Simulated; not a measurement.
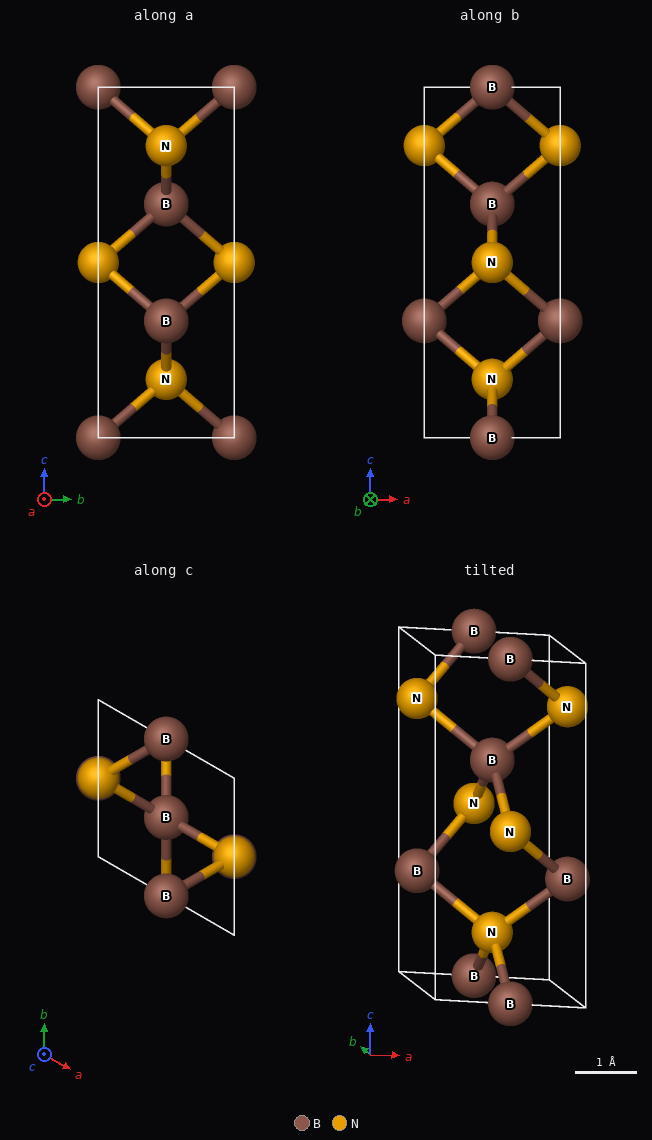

The crystal in a ball-and-stick representation, seen along the a axis, along the b axis, along the c axis and slightly off an axis. Atoms at the boundary of the conventional unit cell (the box) are drawn once for each face, edge or corner they touch.

Lattice parameters: a = 2.610 Å, b = 2.610 Å, c = 5.829 Å, α = 90.00°, β = 90.00°, γ = 120.00°. Put a along x and b in the xy plane.

Question: Convert the drawing into a POSCAR file.

Answer:
```
B N
1.0
     2.610    0.000    0.000
    -1.305    2.260    0.000
     0.000    0.000    5.829
B N
3 3
Direct
  0.0000 0.5000 0.3333
  0.5000 0.0000 0.0000
  0.5000 0.5000 0.6667
  0.5000 0.5000 0.1667
  0.0000 0.5000 0.8333
  0.5000 0.0000 0.5000
```

It goes back to a structure type filled with these elements by a generator (whether the compound takes this form wasn't checked). The geometry was optimised with the program, DFT PBE, scalar-relativistic, plane waves, PAW.

The PBE cell relaxation behind this (6 atoms in its input) took 12 s (wall time) on one thread of AMD EPYC 7R43 (Zen 3), with a peak memory of 0.4 GiB. The host was shared, and the program was a development build.
